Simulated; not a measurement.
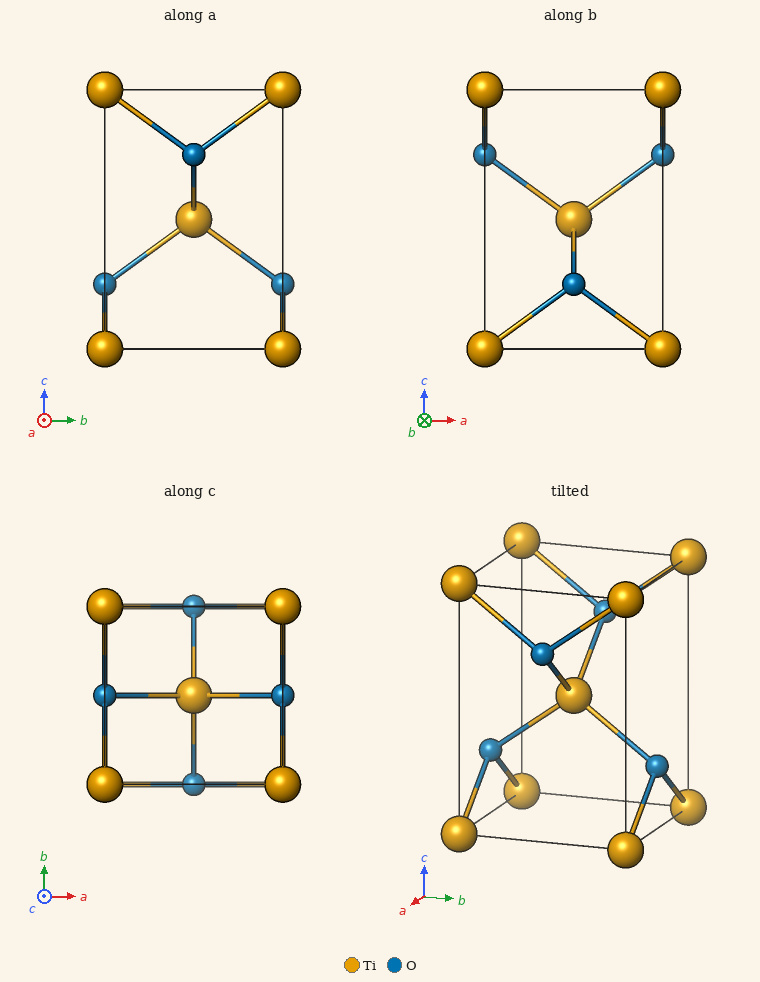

Ball-and-stick model, viewed along the a axis, along the b axis, along the c axis and slightly off an axis. The parallelepiped is the conventional unit cell.

Lattice parameters: a = 3.3992 Å, b = 3.3992 Å, c = 4.9514 Å, α = 90.000°, β = 90.000°, γ = 90.000°.

Write down what is shown as a CIF with its space group and independent sites.

```cif
data_structure
_symmetry_space_group_name_H-M 'I -4 m 2'
_symmetry_Int_Tables_number 119
_cell_length_a 3.3992
_cell_length_b 3.3992
_cell_length_c 4.9514
_cell_angle_alpha 90.000
_cell_angle_beta 90.000
_cell_angle_gamma 90.000
_cell_volume 57.21
loop_
_atom_site_label
_atom_site_type_symbol
_atom_site_symmetry_multiplicity
_atom_site_Wyckoff_symbol
_atom_site_fract_x
_atom_site_fract_y
_atom_site_fract_z
_atom_site_occupancy
Ti1 Ti 2 a 0.0000 0.0000 0.0000 1
O1 O 2 d 0.5000 0.0000 0.2500 1
```

Origin of the cell: a structure type filled with these elements by a generator (whether the compound takes this form wasn't checked). The cell was then strained or its atoms displaced on purpose. A calculation with the program used it as input.

The PBE+U single point behind this (2 atoms in its input) took 9.1 s of wall time on 2 threads of Arm Neoverse V1, with a peak memory of 0.33 GiB. Launch command: `dft run input.yaml --threads 2 --pin off --max-ram 2662MiB --backend cpu --events-out ev --progress --plain --runs-dir out`. The host was shared, so the time is rough. The program was a development build.
